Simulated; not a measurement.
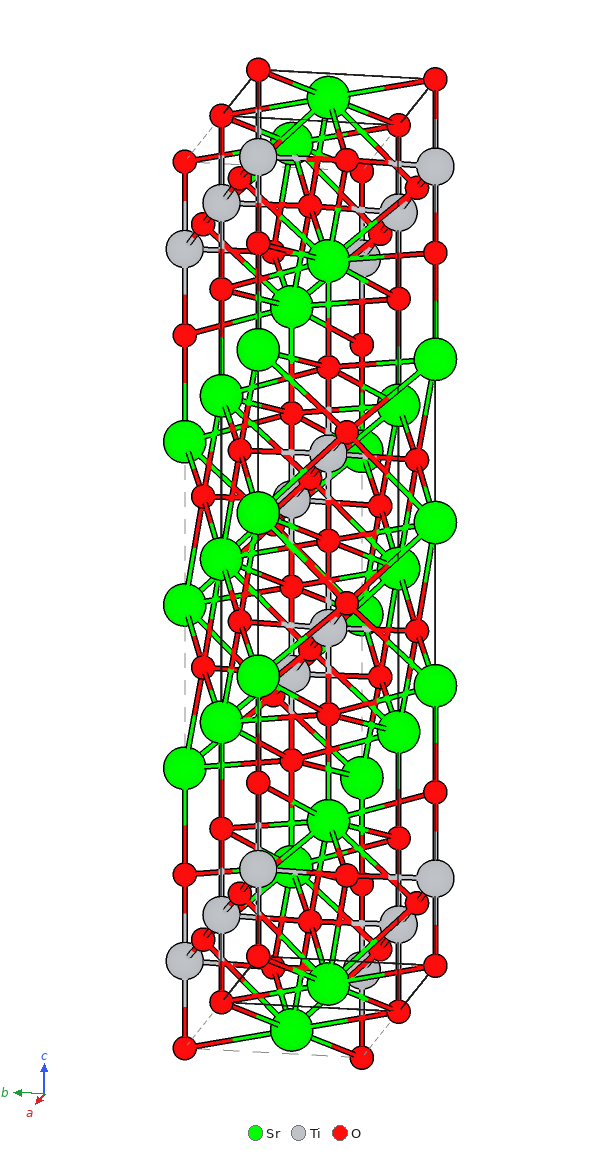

A ball-and-stick rendering, viewed from a general direction. The structure is repeated 2×1×1 times; solid lines mark one conventional unit cell. Cell: a = 3.899 Å, b = 3.899 Å, c = 19.788 Å, α = 90.00°, β = 90.00°, γ = 90.00°.

Notes on the structure:

The structure is one of Sr₃Ti₂O₇. Space group: I4/mmm (No. 139). Lattice: body-centred tetragonal. Cell content 6 Sr, 4 Ti, 14 O; Z = 2. About every Ti there are six O in an octahedral arrangement at about 1.9 Å. Sr takes two kinds of site: 2b with twelve O in a cuboctahedral arrangement at about 2.7 Å; 4e with nine O at about 2.4 to 2.8 Å. O takes three kinds of site: 2a with four Sr and two Ti in a distorted octahedral arrangement (about 2.8 Å to Sr, 1.9 Å to Ti); 4e with five Sr and one Ti in a distorted octahedral arrangement (about 2.4 to 2.8 Å to Sr, 1.9 Å to Ti); 8g with four Sr and two Ti in a distorted octahedral arrangement (about 2.6 to 2.7 Å to Sr, 1.9 Å to Ti). With all bonds counted the structure is a three-dimensional framework. Leaving out the bonds to Sr, what remains is Ti2O7 layers parallel to (001).

The cell started as a structure as deposited in the Crystallography Open Database. The cell was then strained or its atoms displaced on purpose. The atoms were relaxed in a fixed cell with DFT, PBE, plane-wave PAW, scalar-relativistic, frozen cores.

At this level of theory the cell isn't at rest (compressed, at 8 GPa), so its distances can differ from those at equilibrium, the more so the softer the solid.

The run behind this (12 atoms in its input) took 62 s of wall time on 4 threads of Intel Xeon Platinum 8259CL (Skylake/Cascade Lake), with a peak memory of 1.3 GiB. The command was `dft run input.yaml --threads 4 --pin off --max-ram 8192MiB --backend cpu --events-out ev --progress --plain --runs-dir out`. The host was shared, and the program was a development build.
